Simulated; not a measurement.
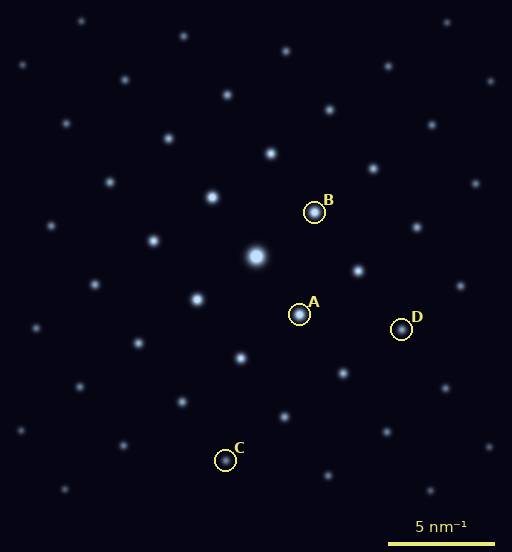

Computed electron diffraction pattern, 200 kV, single scattering only, B = 0.5 Å². The zone axis points towards the electron source and the pattern is seen from the source side.

GdP, space group Fm-3m (No. 225), a = 5.80 Å. Structure: the input geometry of an electronic-structure calculation (not necessarily at equilibrium); the starting structure was generated, so it need not be a known form of this composition.

Spot A is indexed -2 0 0 and spot B 0 -2 0.

### What are the indices of the remaining marked spots?

C = 2A − 2B = -4 4 0 (d = 1.025 Å). D = 2A + B = -4 -2 0 (d = 1.296 Å).

### Give [uvw].

The cross product of A and B is parallel to [001]; every spot obeys hu + kv + lw = 0.

The PBEsol single point behind this (2 atoms in its input) needed 4.8 s on 4 threads (processor not recorded). The program was a development build.
